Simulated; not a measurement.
# Single-point calculation of CrN

- system: CrN (Fm-3m, 6 atoms in the cell)
- method: DFT PBE, scalar-relativistic, plane waves, PAW, spin-polarised

The structure was built on a prototype by a generator; it need not be a known phase. Figures and captions count atoms from 1; the log counts them from 0 in places.

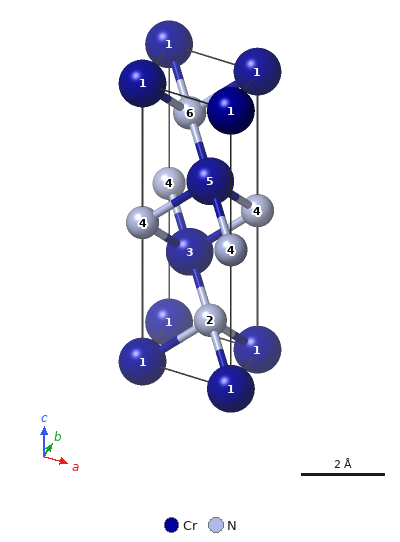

Fig. 1: The structure (ball-and-stick view of the cell of the calculation, seen at an oblique angle; atoms are numbered from 1 in the order of the input).

The input
```yaml
crystal:
  lattice:
    - [2.933079, 0.0, 0.0]
    - [-1.466539, 2.540121, 0.0]
    - [0.0, 0.0, 7.184547]
  atoms:
    - { symbol: Cr, position: [0.0, 0.0, 0.0], spin: 3.0 }
    - { symbol: "N", position: [0.66666667, 0.33333333, 0.16666667] }
    - { symbol: Cr, position: [0.33333333, 0.66666667, 0.33333333], spin: 3.0 }
    - { symbol: "N", position: [0.0, 0.0, 0.5] }
    - { symbol: Cr, position: [0.66666667, 0.33333333, 0.66666667], spin: 3.0 }
    - { symbol: "N", position: [0.33333333, 0.66666667, 0.83333333] }
basis:
  ecutwfc: 420
kpoints:
  mp_grid: { grid: [6, 6, 4] }
hamiltonian:
  xc: pbe
scf:
  occupations: { method: gaussian, width: 0.1 }
  lower_state_search: "off"
output:
  forces: true
  stress: true
  eigenvalues: true
  populations: true
magnetization:
  spin_polarized: true
```

Hardware: 2 threads of Arm Neoverse V2, 24 GiB of memory available, shared host.

Command:
```bash
dft run input.yaml --threads 2 --pin off --max-ram 4096MiB --backend cpu --events-out ev --progress --plain --runs-dir out
```

What the program printed
```
Engine: dft, aarch64-unknown-linux-gnu
Pseudopotentials: kind: paw
Pseudopotential: Cr, paw, valence charge 14, recommended cutoff 420 eV (normal), Cr.paw
Pseudopotential: N, paw, valence charge 5, recommended cutoff 420 eV (normal), N.paw
Functional definition: PBE
  parameter kappa = 0.804
  parameter beta = 0.06672455060314922
  exchange = pbe_x(kappa = kappa, mu = beta*pi^2/3)
  correlation = pbe_c(beta = beta)
Crystal: 6 atoms, lattice volume = 53.528 Å³
Basis set: ecut = 420 eV, 1033 PW (Γ), exchange–correlation on 40×40×100 points (8 copies of the dense FFT grid, shifted against one another)
Bands: 40, of which v1, the nominal top of the filled ones, is band 29 counted from 1 (28 counted from 0)
Symmetry: 36 space group operations
Space group: Fm-3m (ITA 225), of the structure as read, at distance tolerance 3.8e-5 Å
Magnetic group: BNS 225.116 (UNI 1618), of the structure as read, at distance tolerance 3.8e-5 Å
k-points: 24 of 144
Non-local potential: Cr, projectors of the file, l = 0: 3, l = 1: 2, l = 2: 3, l = 3: 1
Non-local potential: N, projectors of the file, l = 0: 2, l = 1: 2, l = 2: 1
PAW form: soft (Blöchl's): semilocal exchange-correlation on the pseudo side does not see the compensation charge
PAW one-centre angular grid: Cr, 590 points (default); XC on 64 Gauss nodes
PAW one-centre angular grid: N, 110 points (default); XC on 64 Gauss nodes
Initial density: superposition of atomic densities (chi_scale 0.1, normalization cell, long waves kept (reshape's long-wave potential 0.00 eV rms))
Starting moments: Σ|m| = 9 μB on 3 of 6 sites
Initial wavefunctions: pseudopotential atomic-orbital guess
Functional: x = pbe(κ = 0.804, μ = 0.2195149727645171), c = pbe(β = 0.06672455060314922)
SCF iter   1: F=—  HF=-11290.027503 eV  |F-HF|=—  |Δ(HF+E_count)|=         —  Δρ=1.18e-1 (↑1.18e-1 ↓7.25e-2)  dr2=1.86e1  dr2_m=8.53e-1  M=6.338 μB ∫|m|=6.540 μB  β_m=0.30  ethr=3.10e-3  ⟨swp⟩=5.3  Hψ=6064  notcnv=0
preconditioner: auto → Kerker (q_TF=auto, 2.757 Å⁻¹)  [metal: Δε(μ)=0.027 eV  Ē_g=9.754 eV  σ=0.100 eV  W_gap=0.15  n_scr=24 (ndim 8)  ℏωp=29.2 eV  f_vac=0.000  D(μ)=8.50/eV (n_scr^D=150)]
spin=Collinear: Kerker preconditioning applied to the charge; magnetization (m = ρ↑ − ρ↓) channel mixes plain (no charge-response kernel on spin).
SCF iter   2: F=—  HF=-11287.228227 eV  |F-HF|=—  |Δ(HF+E_count)|=    2.80e0  Δρ=4.16e-2 (↑4.16e-2 ↓3.04e-2)  dr2=1.76e0  dr2_m=2.38e-1  M=7.023 μB ∫|m|=7.370 μB  β_m=0.30  ethr=3.10e-3  ⟨swp⟩=2.7  Hψ=3872  notcnv=0  defer=120
Mixer restart at iter 2: flushing history
spin-set hold released at iteration 2 (the charge has settled, or the pull on large starting moments outlasts its swing): the magnetisation degrees of freedom join the quasi-Newton model from the next iteration; the mixer history was flushed
SCF iter   3: F=—  HF=-11287.171102 eV  |F-HF|=—  |Δ(HF+E_count)|=   5.71e-2  Δρ=2.73e-2 (↑2.73e-2 ↓2.02e-2)  dr2=4.05e-1  dr2_m=1.18e-1  M=7.033 μB ∫|m|=7.403 μB  β_m=0.48  ethr=3.09e-3  ⟨swp⟩=2.0  Hψ=2563  notcnv=0  defer=120
SCF iter   4: F=—  HF=-11287.268458 eV  |F-HF|=—  |Δ(HF+E_count)|=   9.74e-2  Δρ=1.20e-2 (↑1.20e-2 ↓9.02e-3)  dr2=1.26e-1  dr2_m=1.70e-2  M=7.043 μB ∫|m|=7.352 μB  β_m=0.53  ethr=7.10e-4  ⟨swp⟩=2.6  Hψ=2845  notcnv=0  defer=121
SCF iter   5: F=—  HF=-11287.290196 eV  |F-HF|=—  |Δ(HF+E_count)|=   2.17e-2  Δρ=3.73e-3 (↑3.73e-3 ↓2.96e-3)  dr2=5.17e-3  dr2_m=2.83e-3  M=7.087 μB ∫|m|=7.356 μB  β_m=0.76  ethr=2.22e-4  ⟨swp⟩=2.0  Hψ=2757  notcnv=0  defer=121
SCF iter   6: F=—  HF=-11287.294441 eV  |F-HF|=—  |Δ(HF+E_count)|=   4.24e-3  Δρ=1.29e-3 (↑1.29e-3 ↓9.44e-4)  dr2=2.52e-4  dr2_m=5.07e-4  M=7.137 μB ∫|m|=7.367 μB  β_m=0.88  ethr=9.06e-6  ⟨swp⟩=2.6  Hψ=3276  notcnv=0  defer=119
SCF iter   7: F=—  HF=-11287.294900 eV  |F-HF|=—  |Δ(HF+E_count)|=   4.59e-4  Δρ=3.51e-4 (↑2.75e-4 ↓3.51e-4)  dr2=3.41e-5  dr2_m=3.85e-5  M=7.170 μB ∫|m|=7.382 μB  β_m=0.94  ethr=4.41e-7  ⟨swp⟩=2.0  Hψ=3122  notcnv=0  defer=119
SCF iter   8: F=—  HF=-11287.294917 eV  |F-HF|=—  |Δ(HF+E_count)|=   1.72e-5  Δρ=1.26e-4 (↑1.26e-4 ↓3.81e-5)  dr2=5.80e-6  dr2_m=2.44e-6  M=7.183 μB ∫|m|=7.392 μB  β_m=0.94  ethr=5.98e-8  ⟨swp⟩=2.0  Hψ=2981  notcnv=0  defer=119
SCF iter   9: F=—  HF=-11287.294918 eV  |F-HF|=—  |Δ(HF+E_count)|=   5.76e-7  Δρ=6.71e-5 (↑6.71e-5 ↓1.30e-5)  dr2=3.04e-6  dr2_m=4.01e-7  M=7.184 μB ∫|m|=7.393 μB  β_m=0.97  ethr=1.02e-8  ⟨swp⟩=2.6  Hψ=3053  notcnv=0  defer=119
SCF iter  10: F=—  HF=-11287.294917 eV  |F-HF|=—  |Δ(HF+E_count)|=   2.79e-7  Δρ=1.56e-5 (↑1.56e-5 ↓4.39e-6)  dr2=1.06e-7  dr2_m=3.65e-8  M=7.184 μB ∫|m|=7.394 μB  β_m=0.99  ethr=5.34e-9  ⟨swp⟩=1.6  Hψ=2017  notcnv=0  defer=119
SCF iter  11: F=-11287.294917 eV  HF=-11287.294917 eV  |F-HF|=7.90e-9  |Δ(HF+E_count)|=  8.17e-10  Δρ=2.68e-6 (↑2.68e-6 ↓2.11e-6)  dr2=9.45e-9  dr2_m=7.73e-10  M=7.184 μB ∫|m|=7.394 μB  ethr=1.75e-10  ⟨swp⟩=8.8  Hψ=6395  notcnv=0
SCF 1 converged in 11 iterations: F = -11287.294917 eV  dr2 = 9.45e-9
  greatest PAW one-centre occupation: 1.000 electrons in one spin orbital (limit 2), on the Cr atom at site 4 (counted from 0), in its partial waves of l = 0
```

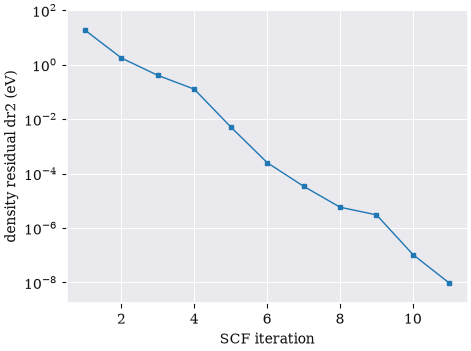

Fig. 2: Convergence of the self-consistent field: density residual dr2 against the SCF iteration. The residual falls at every step.

```
SCF converged after 11 iterations
Magnetization: 7.1839 μB (32.0919 up, 24.9081 down)
Absolute magnetization: 7.3936 μB (∫|ρ↑−ρ↓|, with the PAW one-centre terms)
Spin contamination: 0.0799 ħ² per cell (⟨S²⟩ above its minimum at these occupations)
Per-site moments (μB) at R_I (Å): [(2.0741120763170087, 0.8555250322473762), (-0.0278097050628906, 0.8555250322473764), (2.074112076317009, 0.8555250322473764), (-0.027809705062890683, 0.8555250322473762), (2.074112076317009, 0.8555250322473762), (-0.027809705062891224, 0.8555250322473762)]
Free energy (F): -11287.294917 eV
Harris-Foulkes:  -11287.294917 eV  (|F-HF|=7.90e-9)
Internal energy: -11287.248356 eV  (E = F + TS)
E sigma→0 (E₀):  -11287.271637 eV
Entropy (-TS):   -0.046562 eV (-7.760 meV/atom)
Fermi energy:    17.172656 eV
--- Per-component energies (eV) ---
  E_band       = -429.684137
  E_kinetic    = 1418.513300
  E_local      = -4205.080435  (includes V_loc(G=0)·N_el)
  E_nonlocal   = 379.010215
  E_hartree    = 1758.787885
  E_xc         = -598.096868
  E_vxc        = -762.227373  (∫ρ·V_xc dr)
  E_paw        = -3969.740285  (= ΣΔE_a)
  E_vpaw       = -777.481615  (= ΣTr[D̂ρ^β])
  E_aug_tail   = 0.001258  (compensation charges beyond the density's cutoff)
  E_ewald      = -6070.643426
  E_smearing   = -0.046562  (= −TS)
  E_closure    = 0.000000  (closes the sum)
  Σ components = -11287.294917   (vs F -11287.294917, Δ=0.00e0)
--- Forces (eV/Å), atoms counted from 1 ---
  atom   1  Cr    -0.00000000     0.00000000     0.00000000
  atom   2  N      0.00000000     0.00000000    -0.00000000
  atom   3  Cr     0.00000000     0.00000000     0.00000000
  atom   4  N      0.00000000     0.00000000     0.00000000
  atom   5  Cr    -0.00000000    -0.00000000    -0.00000000
  atom   6  N      0.00000000     0.00000000     0.00000000
  max |Σ_I F_I| component: 1.03e-25 eV/Å
--- Stress (GPa, compression-positive) ---
       -1.803848      -0.000000       0.000000
       -0.000000      -1.803848       0.000000
        0.000000      -0.000000      -1.972019
  P = ⅓ Tr σ = -1.8599 GPa (-18.599 kbar)
--- Band table (eV; the first three rows and the last of 48) ---
  k-point 0 ↑: bands = ["-56.0148", "-55.9886", "-55.9886", "-27.4526", "-27.4526", "-27.2736", "-27.2736", "-27.2736", "-27.2736", "-27.2577", "-27.2526", "-27.2526", "-0.3335", "1.4374", "1.4374", "10.0007", "10.0007", "12.0033", "12.0033", "12.0033", "12.0033", "14.7635", "14.7698", "14.7698", "15.5573", "15.5619", "15.5619", "16.0065", "16.0065", "16.0172", "16.0172", "16.0172", "16.0172", "16.8298", "16.8298", "20.3859", "20.3859", "20.3859", "20.3859", "22.8357"]
  k-point 1 ↑: bands = ["-56.0125", "-55.9973", "-55.9821", "-27.4994", "-27.3883", "-27.2788", "-27.2788", "-27.2753", "-27.2666", "-27.2666", "-27.2545", "-27.2545", "-0.2011", "0.7586", "2.0399", "8.9836", "11.3507", "11.6206", "11.6206", "12.6246", "12.6246", "14.0884", "14.4010", "14.4010", "15.0905", "15.0905", "15.6313", "15.6313", "15.8140", "16.3194", "16.3194", "16.4358", "17.0157", "17.0157", "17.2196", "19.4099", "19.4099", "21.0562", "21.0562", "23.2230"]
  k-point 2 ↑: bands = ["-56.0061", "-56.0061", "-55.9798", "-27.5164", "-27.3233", "-27.3233", "-27.2806", "-27.2806", "-27.2596", "-27.2596", "-27.2596", "-27.2596", "0.1800", "0.1800", "2.2968", "8.5881", "11.4916", "11.4916", "12.7977", "12.7977", "13.4546", "13.4546", "13.4546", "13.4546", "15.2774", "15.2774", "15.2774", "15.2774", "16.1130", "16.1130", "16.4347", "16.4347", "17.3980", "18.2493", "18.2493", "18.2493", "18.2493", "21.3000", "21.3000", "23.4977"]
  k-point 23 ↓: bands = ["-53.4654", "-53.4654", "-53.4654", "-25.0149", "-25.0149", "-25.0149", "-24.9384", "-24.9384", "-24.9384", "-24.8619", "-24.8619", "-24.8619", "2.1962", "2.1962", "2.1962", "10.6208", "10.6208", "10.6208", "11.7292", "11.7292", "11.7292", "12.3614", "12.3614", "12.3614", "18.4688", "18.4688", "18.4688", "18.6804", "18.6804", "18.6804", "19.6291", "19.6291", "19.6291", "20.4085", "20.4085", "20.4085", "20.9979", "20.9979", "20.9979", "28.1392"]
--- Löwdin populations: 6 sites ---
  site symbol       q [e]    m [muB]
     0     Cr     13.1414     2.4198
     1      N      5.7878    -0.0340
     2     Cr     13.1414     2.4198
     3      N      5.7878    -0.0340
     4     Cr     13.1414     2.4198
     5      N      5.7878    -0.0340
  spilling = 0.003727 (of n_electrons = 57.000000)
```

File populations.tsv
```
# site	symbol	l	j	q_up	q_dn
# orbitals = lowdin
# n_electrons = 57.000000
# spilling = 0.003727
0	Cr	0_3S	-	0.993643	0.993650
0	Cr	0_4S	-	0.208616	0.180740
0	Cr	1_3P	-	2.994711	2.995190
0	Cr	2_3D	-	3.583660	1.191211
1	N	0_2S	-	0.775562	0.774074
1	N	1_2P	-	2.101300	2.136822
2	Cr	0_3S	-	0.993643	0.993650
2	Cr	0_4S	-	0.208616	0.180740
2	Cr	1_3P	-	2.994711	2.995190
2	Cr	2_3D	-	3.583660	1.191211
3	N	0_2S	-	0.775562	0.774074
3	N	1_2P	-	2.101300	2.136822
4	Cr	0_3S	-	0.993643	0.993650
4	Cr	0_4S	-	0.208616	0.180740
4	Cr	1_3P	-	2.994711	2.995190
4	Cr	2_3D	-	3.583660	1.191211
5	N	0_2S	-	0.775562	0.774074
5	N	1_2P	-	2.101300	2.136822
```

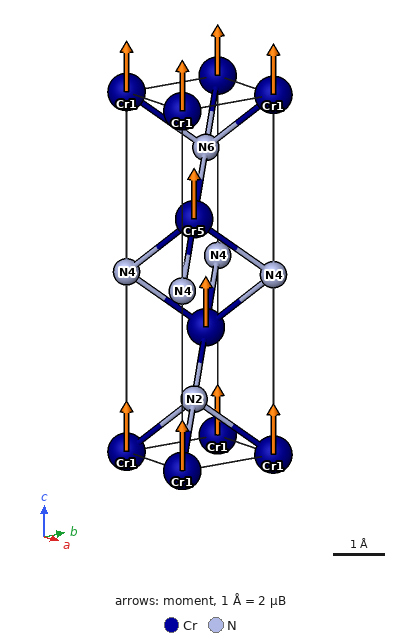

Fig. 3: Magnetic moments of the sites as orange arrows (ball-and-stick view of the cell of the calculation, seen slightly off an axis; atoms are numbered from 1 in the order of the input); small moments hardly show. The run is collinear, so the axis drawn is arbitrary. Site moments: all 3 Cr atoms (2.07 μB). They are counted near the atoms and needn't add up to the moment of the cell.

Results in brief

```json
{"quantity": "outcome", "value": "converged"}
{"quantity": "space group (tolerance 0.01 Å)", "value": "Fm-3m (225)"}
{"quantity": "electrons treated", "value": "57"}
{"quantity": "free energy", "value": "−11287.2949 eV"}
{"quantity": "Fermi energy", "value": "17.173 eV"}
{"quantity": "gap on the k-point mesh", "value": "none (metallic)"}
{"quantity": "net moment of the cell", "value": "7.18 μB"}
{"quantity": "integrated absolute moment", "value": "7.39 μB"}
{"quantity": "pressure", "value": "−1.86 GPa"}
{"quantity": "largest force (length of the vector)", "value": "under 0.001 eV/Å"}
{"quantity": "wall time", "value": "3.7 s (CPU time 7.1 s)"}
{"quantity": "peak memory", "value": "0.37 GiB"}
```
